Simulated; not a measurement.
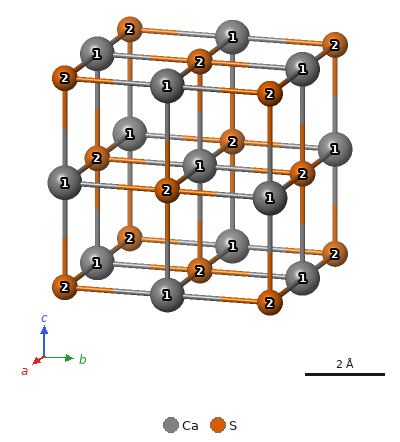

**Figure 1.** The structure as given in the input (ball-and-stick view of the cell 4 times as large as that of the calculation, set on its symmetry axes, seen slightly off an axis; atoms are numbered from 1 in the order of the input). Near neighbours in the crystal (not all of them lie inside the picture): Ca has 6 S at 2.73 Å; S has 6 Ca at 2.73 Å.

# Geometry relaxation, with input and output: CaS

- system: CaS (Fm-3m, 2 atoms in the cell)
- method: DFT PBEsol, scalar-relativistic, plane waves, PAW, no spin polarisation

The structure was built on a prototype by a generator; it need not be a known phase. It belongs to a series of runs on one base structure; here: Yb -> Ca on all its sites, cell and atoms relaxed. Figures and captions count atoms from 1; the log counts them from 0 in places.

## The program's output
```
Engine: dft, aarch64-unknown-linux-gnu
Pseudopotentials: kind: paw
Pseudopotential: Ca, paw, valence charge 10, recommended cutoff 420 eV (normal), Ca.paw
Pseudopotential: S, paw, valence charge 6, recommended cutoff 420 eV (normal), S.paw
Functional definition: PBEsol
  exchange = pbesol_x
  correlation = pbesol_c
Crystal: 2 atoms, lattice volume = 40.818 Å³
Basis set: ecut = 420 eV, 821 PW (Γ), exchange–correlation on 54×54×54 points (8 copies of the dense FFT grid, shifted against one another)
Bands: 12, of which v1, the nominal top of the filled ones, is band 8 counted from 1 (7 counted from 0)
Symmetry: 48 space group operations
Space group: Fm-3m (ITA 225), of the structure as read, at distance tolerance 3.4e-5 Å
k-points: 29 of 512
Non-local potential: Ca, projectors of the file, l = 0: 3, l = 1: 2, l = 2: 2
Non-local potential: S, projectors of the file, l = 0: 2, l = 1: 2, l = 2: 2
PAW form: soft (Blöchl's): semilocal exchange-correlation on the pseudo side does not see the compensation charge
PAW frozen core: Ca, regenerated for the run's functional, and the local potential with it (the file was generated under x = pbe(κ = 0.804, μ = 0.2195149727645171), c = pbe(β = 0.06672455060314922))
PAW frozen core: S, regenerated for the run's functional, and the local potential with it (the file was generated under x = pbe(κ = 0.804, μ = 0.2195149727645171), c = pbe(β = 0.06672455060314922))
PAW one-centre angular grid: Ca, 110 points (default); XC on 64 Gauss nodes
PAW one-centre angular grid: S, 110 points (default); XC on 64 Gauss nodes
Initial density: superposition of atomic densities (neutral atoms: chi_scale 0, normalization atom), corrected by the library's trained network
Initial wavefunctions: pseudopotential atomic-orbital guess
Functional: x = pbesol(κ = 0.804, μ = 0.12345679012345678), c = pbesol(β = 0.046)
SCF iter   1: F=—  HF=-2682.982821 eV  |F-HF|=—  |Δ(HF+E_count)|=         —  Δρ=4.34e-3  dr2=1.14e-2  ethr=1.77e-3  ⟨swp⟩=7.2  Hψ=2476  notcnv=0
preconditioner: auto → none  [insulator: Δε(μ)=1.809 eV  Ē_g=16.431 eV  σ=0.020 eV  W_gap=1.00  n_scr=14 (ndim 8)  ℏωp=21.7 eV  f_vac=0.000  D(μ)=0.00/eV (n_scr^D=0)  ε∞_Penn≈2.8]
SCF iter   2: F=—  HF=-2682.978669 eV  |F-HF|=—  |Δ(HF+E_count)|=   4.15e-3  Δρ=1.27e-3  dr2=3.79e-4  ethr=7.15e-5  ⟨swp⟩=2.2  Hψ=783  notcnv=0
SCF iter   3: F=—  HF=-2682.978667 eV  |F-HF|=—  |Δ(HF+E_count)|=   1.75e-6  Δρ=5.15e-4  dr2=6.98e-5  ethr=2.37e-6  ⟨swp⟩=2.0  Hψ=658  notcnv=0
SCF iter   4: F=—  HF=-2682.978672 eV  |F-HF|=—  |Δ(HF+E_count)|=   4.04e-6  Δρ=1.30e-4  dr2=3.28e-6  ethr=4.36e-7  ⟨swp⟩=2.5  Hψ=445  notcnv=0
iter 5 did not close the SCF: its close was put off for the readings that it lacked (scf_convergence_deferred on its scf_iter line)
SCF iter   5: F=-2682.978673 eV  HF=-2682.978673 eV  |F-HF|=2.78e-8  |Δ(HF+E_count)|=   1.17e-6  Δρ=1.08e-5  dr2=4.91e-8  ethr=2.05e-8  ⟨swp⟩=2.1  Hψ=463  notcnv=0
SCF iter   6: F=-2682.978673 eV  HF=-2682.978673 eV  |F-HF|=1.57e-9  |Δ(HF+E_count)|=   3.21e-9  Δρ=2.21e-6  dr2=2.26e-9  ethr=3.07e-10  ⟨swp⟩=2.1  Hψ=1244  notcnv=0
SCF 1 converged in 6 iterations: F = -2682.978673 eV  dr2 = 2.26e-9
  greatest PAW one-centre occupation: 0.996 electrons in one spin orbital (limit 2), on the Ca atom at site 0 (counted from 0), in its partial waves of l = 0
relax step   1: F+E_penalty+E_count = -2682.97867270 eV  Δ(F+E_penalty+E_count) = +0.000e0 eV  max|allowed force component| = 1.111e-29 eV/Å  Δτ_max = 0.0000 Å  P = +6.730 GPa  Ω = 40.818 Å³  (6 SCF iters, dr2 threshold 1.00e-7 eV, accepted)
Crystal: 2 atoms, lattice volume = 46.399 Å³
Basis set: ecut = 420 eV, 893 PW (Γ), exchange–correlation on 54×54×54 points (8 copies of the dense FFT grid, shifted against one another)
Initial density: handed on by an earlier stage of this run
Initial wavefunctions: those handed on with the density
iter 1 solved again at ethr=1.00e-4 eV; its pass at ethr=3.10e-3 eV (dr2=1.60e-2 eV) is discarded
SCF iter   1: F=—  HF=-2683.046755 eV  |F-HF|=—  |Δ(HF+E_count)|=         —  Δρ=4.11e-3  dr2=1.64e-2  ethr=1.00e-4  ⟨swp⟩=1.0  Hψ=2780  notcnv=0
preconditioner: auto → none  [insulator: Δε(μ)=2.356 eV  Ē_g=16.228 eV  σ=0.020 eV  W_gap=1.00  n_scr=14 (ndim 8)  ℏωp=20.4 eV  f_vac=0.000  D(μ)=0.00/eV (n_scr^D=0)  ε∞_Penn≈2.6]
SCF iter   2: F=—  HF=-2683.041958 eV  |F-HF|=—  |Δ(HF+E_count)|=   4.80e-3  Δρ=2.29e-3  dr2=2.71e-3  ethr=1.00e-4  ⟨swp⟩=2.7  Hψ=694  notcnv=0
SCF iter   3: F=—  HF=-2683.041776 eV  |F-HF|=—  |Δ(HF+E_count)|=   1.83e-4  Δρ=8.85e-4  dr2=3.87e-4  ethr=1.69e-5  ⟨swp⟩=2.0  Hψ=537  notcnv=0
SCF iter   4: F=—  HF=-2683.041826 eV  |F-HF|=—  |Δ(HF+E_count)|=   5.06e-5  Δρ=1.55e-4  dr2=9.36e-6  ethr=2.42e-6  ⟨swp⟩=2.3  Hψ=496  notcnv=0
SCF iter   5: F=—  HF=-2683.041821 eV  |F-HF|=—  |Δ(HF+E_count)|=   4.93e-6  Δρ=4.39e-5  dr2=3.43e-7  ethr=5.85e-8  ⟨swp⟩=2.2  Hψ=505  notcnv=0
SCF iter   6: F=-2683.041821 eV  HF=-2683.041821 eV  |F-HF|=3.88e-9  |Δ(HF+E_count)|=   2.43e-7  Δρ=3.29e-6  dr2=4.43e-9  ethr=1.25e-9  ⟨swp⟩=5.1  Hψ=1658  notcnv=0
SCF 2 converged in 6 iterations: F = -2683.041821 eV  dr2 = 4.43e-9
  greatest PAW one-centre occupation: 0.995 electrons in one spin orbital (limit 2), on the Ca atom at site 0 (counted from 0), in its partial waves of l = 0
relax step   2: F+E_penalty+E_count = -2683.04182147 eV  Δ(F+E_penalty+E_count) = -6.315e-2 eV  max|allowed force component| = 8.743e-30 eV/Å  Δτ_max = 0.0000 Å  P = -2.154 GPa  Ω = 46.399 Å³  energy of the carried Pulay correction = -7.225e-5 eV  (6 SCF iters, dr2 threshold 2.00e-7 eV, accepted)
Crystal: 2 atoms, lattice volume = 44.911 Å³
iter 1 solved again at ethr=6.20e-6 eV; its pass at ethr=3.10e-3 eV (dr2=9.91e-4 eV) is discarded
SCF iter   1: F=—  HF=-2683.053894 eV  |F-HF|=—  |Δ(HF+E_count)|=         —  Δρ=1.06e-3  dr2=1.04e-3  ethr=6.20e-6  ⟨swp⟩=2.0  Hψ=2637  notcnv=0
preconditioner: auto → none  [insulator: Δε(μ)=2.145 eV  Ē_g=16.269 eV  σ=0.020 eV  W_gap=1.00  n_scr=14 (ndim 8)  ℏωp=20.7 eV  f_vac=0.000  D(μ)=0.00/eV (n_scr^D=0)  ε∞_Penn≈2.6]
SCF iter   2: F=—  HF=-2683.053561 eV  |F-HF|=—  |Δ(HF+E_count)|=   3.34e-4  Δρ=5.72e-4  dr2=1.58e-4  ethr=6.20e-6  ⟨swp⟩=2.1  Hψ=658  notcnv=0
SCF iter   3: F=—  HF=-2683.053530 eV  |F-HF|=—  |Δ(HF+E_count)|=   3.05e-5  Δρ=2.18e-4  dr2=2.23e-5  ethr=9.86e-7  ⟨swp⟩=2.0  Hψ=451  notcnv=0
SCF iter   4: F=—  HF=-2683.053532 eV  |F-HF|=—  |Δ(HF+E_count)|=   1.57e-6  Δρ=3.80e-5  dr2=5.06e-7  ethr=1.39e-7  ⟨swp⟩=2.3  Hψ=480  notcnv=0
SCF iter   5: F=-2683.053532 eV  HF=-2683.053532 eV  |F-HF|=1.12e-8  |Δ(HF+E_count)|=   3.65e-7  Δρ=1.11e-5  dr2=2.10e-8  ethr=1.25e-9  ⟨swp⟩=5.0  Hψ=1698  notcnv=0
SCF 3 converged in 5 iterations: F = -2683.053532 eV  dr2 = 2.10e-8
relax step   3: F+E_penalty+E_count = -2683.05353212 eV  Δ(F+E_penalty+E_count) = -1.171e-2 eV  max|allowed force component| = 3.905e-29 eV/Å  Δτ_max = 0.0000 Å  P = -0.310 GPa  Ω = 44.911 Å³  energy of the carried Pulay correction = -5.390e-5 eV  (5 SCF iters, dr2 threshold 2.00e-7 eV, accepted)
Crystal: 2 atoms, lattice volume = 44.694 Å³
iter 1 solved again at ethr=1.55e-7 eV; its pass at ethr=3.10e-3 eV (dr2=2.48e-5 eV) is discarded
SCF iter   1: F=—  HF=-2683.053776 eV  |F-HF|=—  |Δ(HF+E_count)|=         —  Δρ=1.57e-4  dr2=2.25e-5  ethr=1.55e-7  ⟨swp⟩=2.0  Hψ=2639  notcnv=0
preconditioner: auto → none  [insulator: Δε(μ)=2.155 eV  Ē_g=16.284 eV  σ=0.020 eV  W_gap=1.00  n_scr=14 (ndim 8)  ℏωp=20.8 eV  f_vac=0.000  D(μ)=0.00/eV (n_scr^D=0)  ε∞_Penn≈2.6]
SCF iter   2: F=—  HF=-2683.053756 eV  |F-HF|=—  |Δ(HF+E_count)|=   2.00e-5  Δρ=8.49e-5  dr2=3.54e-6  ethr=1.41e-7  ⟨swp⟩=2.1  Hψ=545  notcnv=0
SCF iter   3: F=—  HF=-2683.053756 eV  |F-HF|=—  |Δ(HF+E_count)|=   2.53e-7  Δρ=3.28e-5  dr2=5.04e-7  ethr=2.22e-8  ⟨swp⟩=2.0  Hψ=451  notcnv=0
SCF iter   4: F=-2683.053756 eV  HF=-2683.053756 eV  |F-HF|=7.11e-9  |Δ(HF+E_count)|=   7.07e-8  Δρ=6.21e-6  dr2=1.21e-8  ethr=1.25e-9  ⟨swp⟩=5.0  Hψ=1615  notcnv=0
SCF 4 converged in 4 iterations: F = -2683.053756 eV  dr2 = 1.21e-8
relax step   4: F+E_penalty+E_count = -2683.05375583 eV  Δ(F+E_penalty+E_count) = -2.237e-4 eV  max|allowed force component| = 1.261e-29 eV/Å  Δτ_max = 0.0000 Å  P = -0.014 GPa  Ω = 44.694 Å³  energy of the carried Pulay correction = -5.117e-5 eV  (4 SCF iters, dr2 threshold 2.00e-7 eV, accepted)
Initial wavefunctions: pseudopotential atomic-orbital guess (no wavefunctions were taken with the density)
iter 1 solved again at ethr=7.25e-7 eV; its pass at ethr=3.10e-3 eV (dr2=1.16e-4 eV) is discarded
SCF iter   1: F=—  HF=-2683.053865 eV  |F-HF|=—  |Δ(HF+E_count)|=         —  Δρ=2.97e-5  dr2=5.15e-8  ethr=7.25e-7  ⟨swp⟩=2.9  Hψ=3335  notcnv=0
eigensolver tolerance schedule: the retry pair's looser diagonalisation over-reported the residual by 2250.73 of it (diagonalisation noise at 1.11 of the residual, at the tolerance the schedule requests for it); recorded, not acted on — ethr = c·dr2/N_el stays at c = 1.0e-1
preconditioner: auto → none  [insulator: Δε(μ)=2.159 eV  Ē_g=16.285 eV  σ=0.020 eV  W_gap=1.00  n_scr=14 (ndim 8)  ℏωp=20.8 eV  f_vac=0.000  D(μ)=0.00/eV (n_scr^D=0)  ε∞_Penn≈2.6]
SCF iter   2: F=—  HF=-2683.053853 eV  |F-HF|=—  |Δ(HF+E_count)|=   1.22e-5  Δρ=1.50e-5  dr2=2.04e-8  ethr=3.22e-10  ⟨swp⟩=2.6  Hψ=611  notcnv=0
SCF iter   3: F=—  HF=-2683.053853 eV  |F-HF|=—  |Δ(HF+E_count)|=   7.63e-8  Δρ=7.87e-6  dr2=3.19e-9  ethr=1.27e-10  ⟨swp⟩=2.0  Hψ=457  notcnv=0
SCF iter   4: F=—  HF=-2683.053853 eV  |F-HF|=—  |Δ(HF+E_count)|=   3.09e-8  Δρ=2.25e-6  dr2=8.97e-10  ethr=1.99e-11  ⟨swp⟩=2.2  Hψ=587  notcnv=0
SCF iter   5: F=—  HF=-2683.053853 eV  |F-HF|=—  |Δ(HF+E_count)|=   1.93e-9  Δρ=5.10e-7  dr2=1.47e-10  ethr=5.61e-12  ⟨swp⟩=2.3  Hψ=439  notcnv=0
SCF iter   6: F=-2683.053853 eV  HF=-2683.053853 eV  |F-HF|=2.73e-12  |Δ(HF+E_count)|=  1.55e-11  Δρ=6.66e-8  dr2=2.66e-12  ethr=1.00e-12  ⟨swp⟩=4.0  Hψ=1042  notcnv=0
SCF 5 converged in 6 iterations: F = -2683.053853 eV  dr2 = 2.66e-12
relax step   5: F+E_penalty+E_count = -2683.05385288 eV  Δ(F+E_penalty+E_count) = -9.705e-5 eV  max|allowed force component| = 1.573e-29 eV/Å  Δτ_max = 0.0000 Å  P = -0.009 GPa  Ω = 44.694 Å³  stress off target by 9.12e-3 GPa  SCF on the basis re-selected at this cell (its energy is not comparable with the rows above)  (6 SCF iters)
```

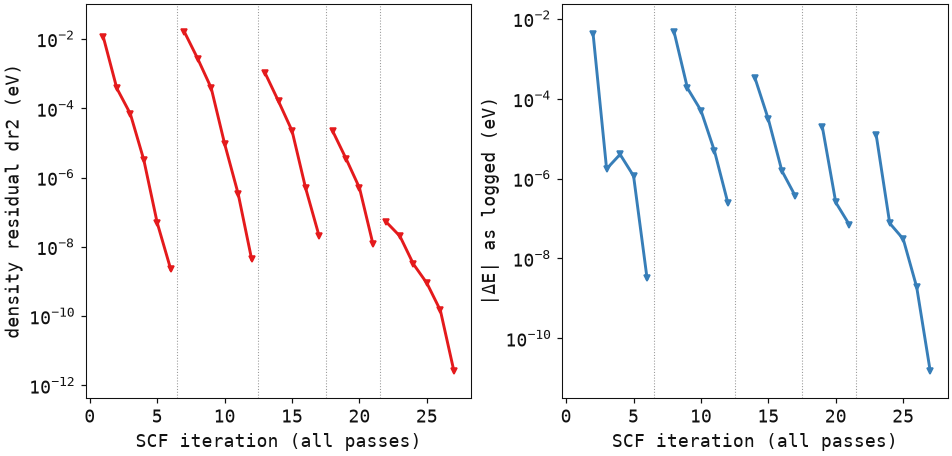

**Figure 2.** Convergence of the self-consistent field: density residual dr2 and size of the energy change against the SCF iteration. The dotted lines part the SCF passes of the relaxation: geometry steps, rejected trials and re-solves on a re-selected basis. The 5 passes take 4 to 6 iterations each, 27 in all.

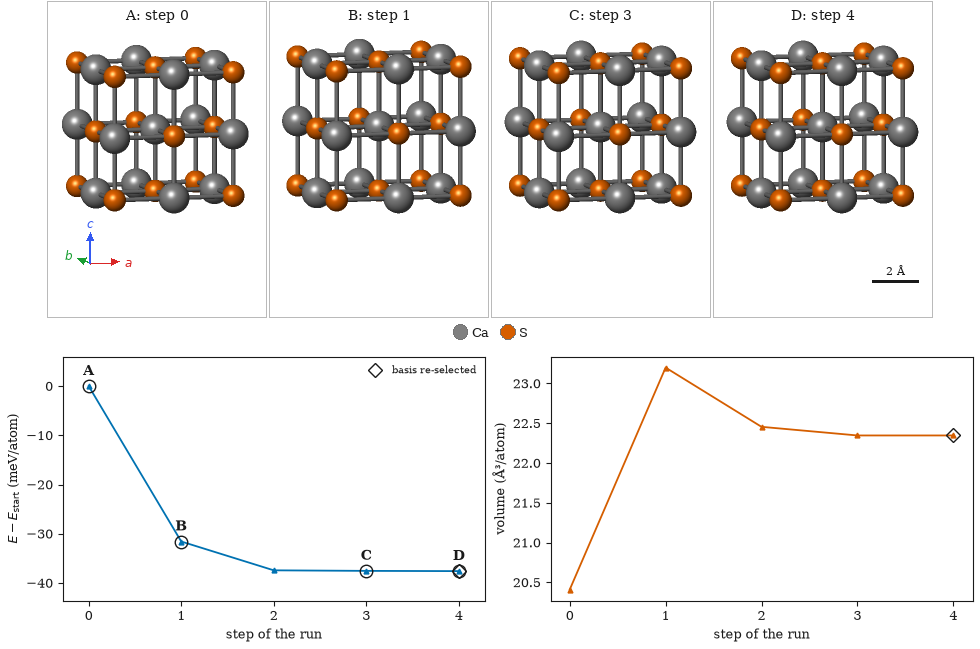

**Figure 3.** Frames of the relaxation (ball-and-stick view of the cell 4 times as large as that of the calculation, set on its symmetry axes, seen slightly off an axis) above the curves, on which the letters mark them (the first geometry is step 0 here and step 1 in the log).

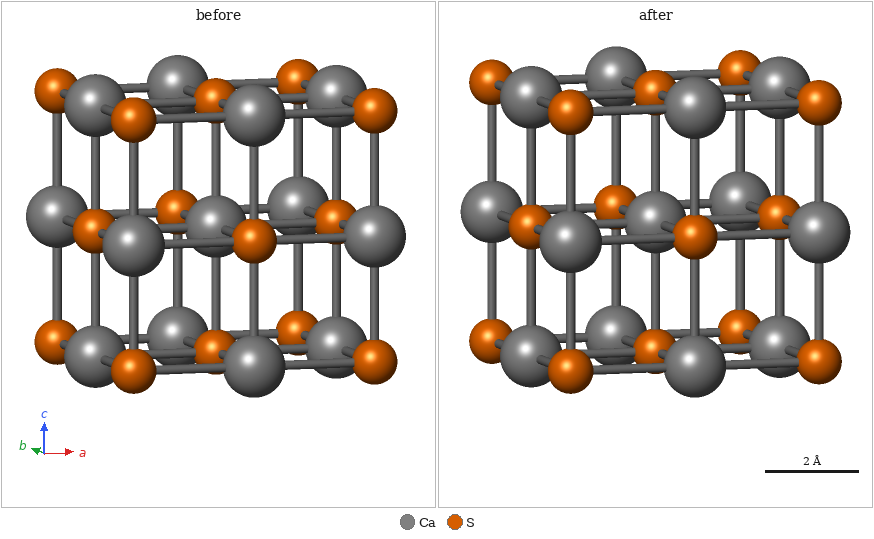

**Figure 4.** Before (left) and after (right) the relaxation, at one scale (ball-and-stick view of the cell 4 times as large as that of the calculation, set on its symmetry axes, seen slightly off an axis). The atoms keep their places relative to the cell (all moves are under 0.005 Å). Cell: a = b = c 5.466 → 5.633 Å (+3.1 %). Volume +9.5 %. Among the contacts that change: Ca1–S2 2.733 → 2.817 Å. The space group stays Fm-3m (No. 225). After 3 geometry steps the energy has fallen by 37.5 meV per atom. All forces vanish by symmetry, so only the cell relaxes. Pressure: 6.73 GPa at the start and −0.01 GPa at the end. A last SCF at the same geometry on a re-selected plane-wave basis shifts the energy by next to nothing (0.0 meV per atom). (Atoms are counted from 1 in the order of the input.)

```
basis re-selected at this cell: Δ(F+E_penalty+E_count) = -9.705e-5 eV, ΔP = +0.005 GPa vs the last step (what re-selecting the basis moved, of the pressure what is left beyond the Pulay correction that the steps carried, after the strain that the cell walked since its last selection, with what the two solves' SCF thresholds leave and, on support functions, any second-order correction that the steps lacked; it is no measure of the basis error at this ecutwfc). This SCF's stress stands 9.12e-3 GPa from its target on what of the cell is left free (relax.cell.stress_tol is 1.00e-1 GPa) and its largest allowed force component is 1.57e-29 eV/Å (relax.f_tol is 1.00e-2 eV/Å): within both
SCF converged after 6 iterations
Free energy (F): -2683.053853 eV
Harris-Foulkes:  -2683.053853 eV  (|F-HF|=2.73e-12)
Internal energy: -2683.053853 eV  (E = F + TS)
E sigma→0 (E₀):  -2683.053853 eV
Fermi energy:    7.309475 eV
--- Per-component energies (eV) ---
  E_band       = -129.192054
  E_kinetic    = 386.559922
  E_local      = -809.211062  (includes V_loc(G=0)·N_el)
  E_nonlocal   = 92.931339
  E_hartree    = 265.042627
  E_xc         = -233.478391
  E_vxc        = -259.723491  (∫ρ·V_xc dr)
  E_paw        = -1421.021911  (= ΣΔE_a)
  E_vpaw       = -69.834009  (= ΣTr[D̂ρ^β])
  E_aug_tail   = -0.000005  (compensation charges beyond the density's cutoff)
  E_ewald      = -964.057117
  E_core_change = 0.180744  (= ΣΔE_core)
  E_smearing   = -0.000000  (= −TS)
  E_closure    = -0.000000  (closes the sum)
  Σ components = -2683.053853   (vs F -2683.053853, Δ=0.00e0)
--- Forces (eV/Å), atoms counted from 1 ---
  atom   1  Ca    -0.00000000     0.00000000    -0.00000000
  atom   2  S      0.00000000     0.00000000    -0.00000000
  max |Σ_I F_I| component: 3.09e-29 eV/Å
--- Stress (GPa, compression-positive) ---
       -0.009120      -0.000000      -0.000000
       -0.000000      -0.009120      -0.000000
       -0.000000      -0.000000      -0.009120
  P = ⅓ Tr σ = -0.0091 GPa (-0.091 kbar)
--- Band table (eV; the first three rows and the last of 29) ---
  k-point 0: bands = ["-32.6662", "-13.7338", "-13.7338", "-13.7338", "-5.2040", "6.2301", "6.2301", "6.2301", "10.3059", "10.3059", "10.3059", "10.4093"]
  k-point 1: bands = ["-32.6641", "-13.7643", "-13.7361", "-13.7361", "-5.0850", "5.5284", "5.9850", "5.9850", "10.3086", "10.5482", "10.5482", "11.2007"]
  k-point 2: bands = ["-32.6592", "-13.8364", "-13.7415", "-13.7415", "-4.7825", "4.3013", "5.5089", "5.5089", "10.4264", "11.1621", "11.1621", "12.4712"]
  k-point 28: bands = ["-32.6477", "-13.8356", "-13.8356", "-13.8042", "-4.3971", "4.3474", "4.3474", "4.5868", "11.0099", "11.0099", "12.2573", "12.7727"]
--- Relaxed structure (4 steps of the walk, 4 accepted, 1 SCFs on fresh bases) ---
  F+E_penalty+E_count = -2683.05385288 eV   max|allowed force component| = 1.573e-29 eV/Å   (the final SCF, on the basis selected at the relaxed cell)
  cell:  # Å, volume = 44.6936 Å³
    - [9.107977567706116e-34, 2.8166860409043535, 2.8166860409043544]
    - [2.8166860409043535, 1.3184275076212094e-33, 2.8166860409043544]
    - [2.8166860409043535, 2.8166860409043535, 8.152595252632945e-34]
  atoms:
    - { symbol: Ca, position: [0.5000000000000001, 0.5000000000000001, 0.4999999999999999] }
    - { symbol: S, position: [-4.7717060691715796e-36, 4.0375974431418446e-36, 4.037597443136503e-36] }
```

## Trajectory as extended XYZ (Å, eV, eV/Å), 5 frames, from step=1 to step=5
```
2
Lattice="0.0000 2.7328 2.7328 2.7328 0.0000 2.7328 2.7328 2.7328 0.0000" Properties=species:S:1:pos:R:3:forces:R:3 step=1 energy=-2682.97867 pressure_GPa=6.73
Ca    2.7328    2.7328    2.7328    0.0000   0.0000   0.0000
S     0.0000    0.0000    0.0000    0.0000   0.0000   0.0000
2
Lattice="0.0000 2.8521 2.8521 2.8521 0.0000 2.8521 2.8521 2.8521 0.0000" Properties=species:S:1:pos:R:3:forces:R:3 step=2 energy=-2683.04182 pressure_GPa=-2.15
Ca    2.8521    2.8521    2.8521    0.0000   0.0000   0.0000
S     0.0000    0.0000    0.0000    0.0000   0.0000   0.0000
2
Lattice="0.0000 2.8212 2.8212 2.8212 0.0000 2.8212 2.8212 2.8212 0.0000" Properties=species:S:1:pos:R:3:forces:R:3 step=3 energy=-2683.05353 pressure_GPa=-0.31
Ca    2.8212    2.8212    2.8212    0.0000   0.0000   0.0000
S     0.0000    0.0000    0.0000    0.0000   0.0000   0.0000
2
Lattice="0.0000 2.8167 2.8167 2.8167 0.0000 2.8167 2.8167 2.8167 0.0000" Properties=species:S:1:pos:R:3:forces:R:3 step=4 energy=-2683.05376 pressure_GPa=-0.01
Ca    2.8167    2.8167    2.8167    0.0000   0.0000   0.0000
S     0.0000    0.0000    0.0000    0.0000   0.0000   0.0000
2
Lattice="0.0000 2.8167 2.8167 2.8167 0.0000 2.8167 2.8167 2.8167 0.0000" Properties=species:S:1:pos:R:3:forces:R:3 step=5 energy=-2683.05385 pressure_GPa=-0.01
Ca    2.8167    2.8167    2.8167    0.0000   0.0000   0.0000
S     0.0000    0.0000    0.0000    0.0000   0.0000   0.0000
```

This output came from the following input.

## The input
```yaml
crystal:
  lattice:
    - [0.0, 2.7328067731, 2.7328067731]
    - [2.7328067731, 0.0, 2.7328067731]
    - [2.7328067731, 2.7328067731, 0.0]
  atoms:
    - { symbol: Ca, position: [0.5, 0.5, 0.5] }
    - { symbol: S, position: [0.0, 0.0, 0.0] }
basis:
  ecutwfc: 420
kpoints:
  mp_grid: { grid: [8, 8, 8] }
hamiltonian:
  xc: pbesol
scf:
  occupations: { method: gaussian, width: 0.02 }
output:
  forces: true
  stress: true
  eigenvalues: true
relax:
  adjacent_minimum: "off"
  f_tol: 0.01
  max_steps: 50
  cell: { stress_tol: 0.1 }
```

Launched with:
```bash
dft run input.yaml --threads 8 --pin off --max-ram 14336MiB --backend cpu --events-out ev --progress --plain --runs-dir out
```

## Summary

```tsv
quantity	value
outcome	converged
space group (tolerance 0.01 Å)	Fm-3m (225)
electrons treated	16
free energy	−2683.0539 eV
Fermi energy	7.309 eV
gap on the k-point mesh	2.16 eV
pressure	−0.01 GPa
final volume	44.69 Å³
largest force (length of the vector) at the end	under 0.001 eV/Å
final cell	a = 3.983 Å, b = 3.983 Å, c = 3.983 Å, α = 60.00°, β = 60.00°, γ = 60.00°
hardware	8 threads of Arm Neoverse V1, 24 GiB of memory available, shared host
wall time	1.4 s (CPU time 7.2 s)
peak memory	0.33 GiB
```
